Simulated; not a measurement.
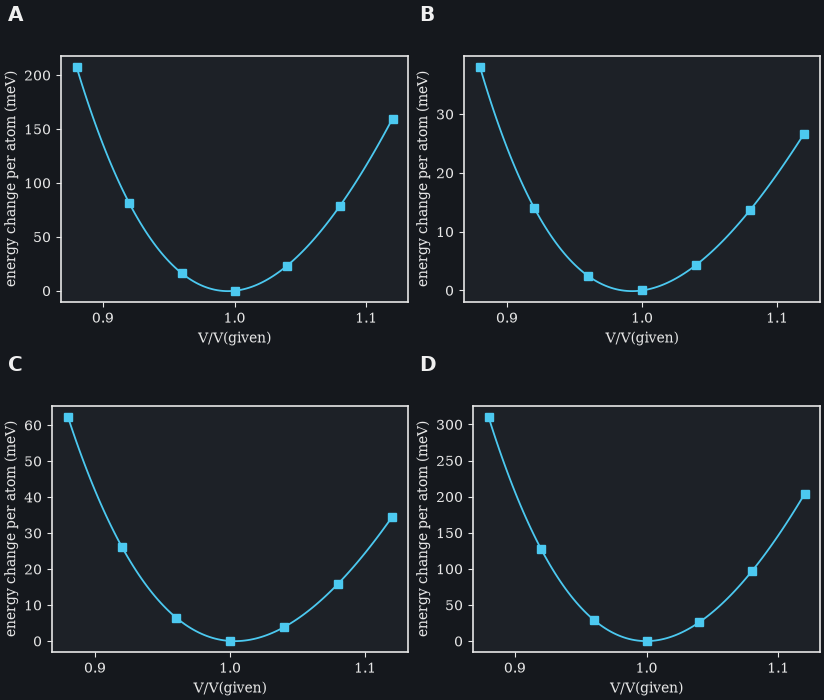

Each panel shows the energy change per atom against V/V(given) for one of these solids: Ba, Fd-3m (No. 227), 54.5 Å³/atom; Ga, P6_3/mmc (No. 194), 18.0 Å³/atom; Re, P6/mmm (No. 191), 14.9 Å³/atom; W, Pm-3m (No. 221), 18.0 Å³/atom.

Method: plane-wave DFT, scalar-relativistic PAW made under PBE with cores redone for the functional, no dispersion; the given relaxed cell is scaled uniformly, energy at zero smearing counts from the unscaled cell, pressure at the given Fermi-Dirac smearing is positive in compression. Level: r2SCAN, no spin polarisation.

### Which panel belongs to which solid?

A is W (energy change per atom from 0 meV to 208 meV, V0 17.94 Å³/atom, B0 224 GPa); B is Ba (energy change per atom from 0.00 meV to 38.02 meV, V0 54.13 Å³/atom, B0 13 GPa); C is Ga (energy change per atom from 0.00 meV to 62.24 meV, V0 18.09 Å³/atom, B0 56.3 GPa); D is Re (energy change per atom from 0 meV to 310 meV, V0 14.93 Å³/atom, B0 370 GPa).

Cost: 28 timed runs behind this (r2SCAN equation of state) needed 2.6 to 29 s of wall time each (median 13 s), on one thread of Intel Xeon Platinum 8259CL (Skylake/Cascade Lake). The hosts were shared, and the program was a development build.
